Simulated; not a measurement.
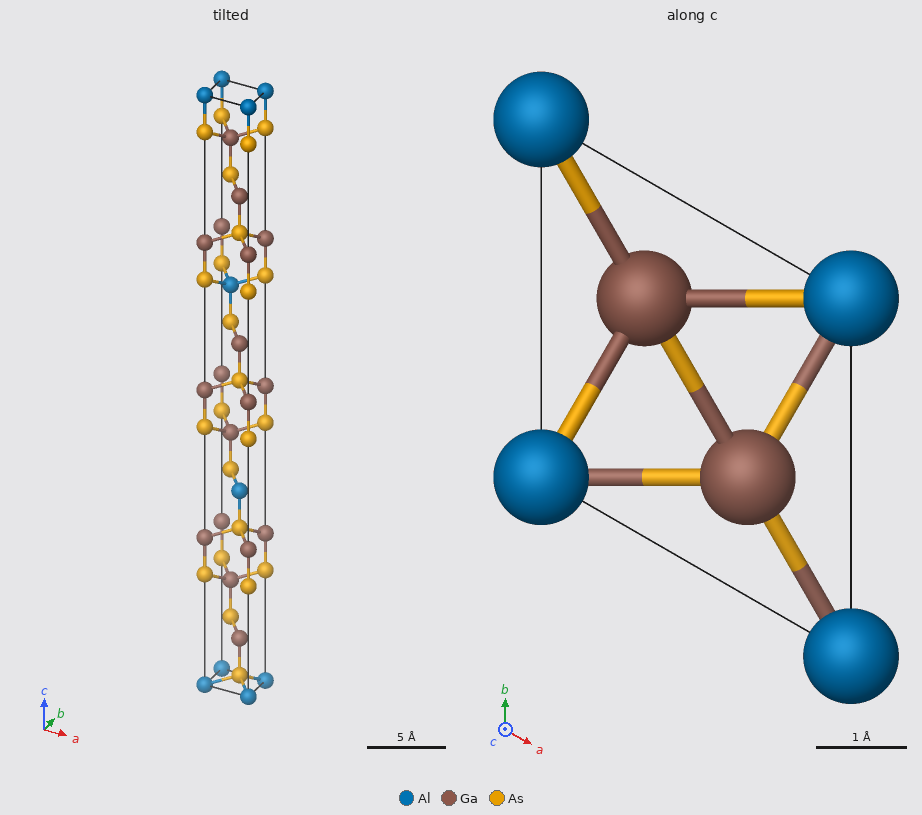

Ball-and-stick representation of a periodic structure, projected slightly off an axis and along the c axis. The frame is the conventional unit cell; atoms at its boundary are shown with their periodic copies.

AlGa3As4, space group R3m (No. 160), a = 4.01 Å, b = 4.01 Å, c = 39.25 Å, α = 90.00°, β = 90.00°, γ = 120.00°.

Theory: difference of finished runs, DFT, HSE06, plane waves, PAW. Numerical settings: a basis cut at 420 eV.

Metal or not?

Answer. A semiconductor at this level, with a gap of 1.57 eV.

Its origin is a structure type filled with these elements by a generator (whether the compound takes this form wasn't checked). Earlier steps of the study may have refined or changed the cell and positions. It was the input of a calculation with the program.
